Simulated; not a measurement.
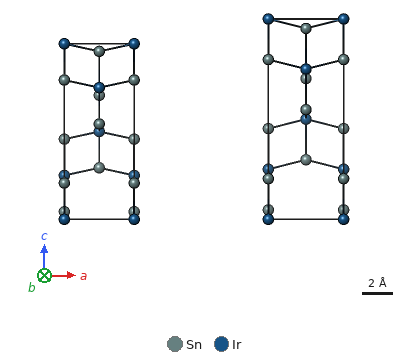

Two geometries of crystalline Sn$_{2}$Ir (built on the anatase_141 type) (coarse preliminary run), drawn at one scale. One is the start of a relaxation, the other its converged end. A ball-and-stick model of the conventional cell (2 times the calculation's cell), seen along the b axis. Lengths and directions refer to the drawn axes.

All numbers below come from an electronic-structure code, DFT PBE, scalar-relativistic, plane waves, PAW. Settings: plane-wave cutoff 420 eV; k-point mesh 6 × 6 × 6; occupations gaussian; smearing width 0.1 eV; no spin polarisation; cell and atoms relaxed; force threshold 0.04 eV/Å; at most 70 steps.

**Which geometry has the lower energy?**

The right one is the relaxed one. Case: anatase type (I4_1/amd, No. 141). The largest moves relative to the cell, 0.052 Å, are those of Sn atoms. Ir stays in place. Cell: a = b 4.697 → 5.063 Å (+7.8 %), c 11.807 → 13.473 Å (+14.1 %). Volume +32.6 %. Among the contacts that change: Ir–Sn 2.439 → 2.732 Å, Ir–Sn 2.404 → 2.610 Å. Among the angles between lasting bonds that change: Ir–Sn–Ir 155.4° → 151.8°, Sn–Ir–Sn 155.4° → 151.8°. The space group stays I4_1/amd (No. 141). After 6 accepted moves (8 points after the start) the energy has fallen by 4.395 eV per cell of the calculation. Largest force component: 2.3 eV/Å at the start, 0.0024 eV/Å at the end. The pressure goes from 43.61 to 0.03 GPa. At 2 points the geometry stayed and the basis and grid were re-selected for the new cell (energy shift of 47.4 meV per cell of the calculation at most each time). Cost: 110 s on 1 thread of Intel(R) Xeon(R) Platinum 8375C CPU @ 2.90GHz (Ice Lake), with other jobs on the host, peak memory 0.61 GiB.
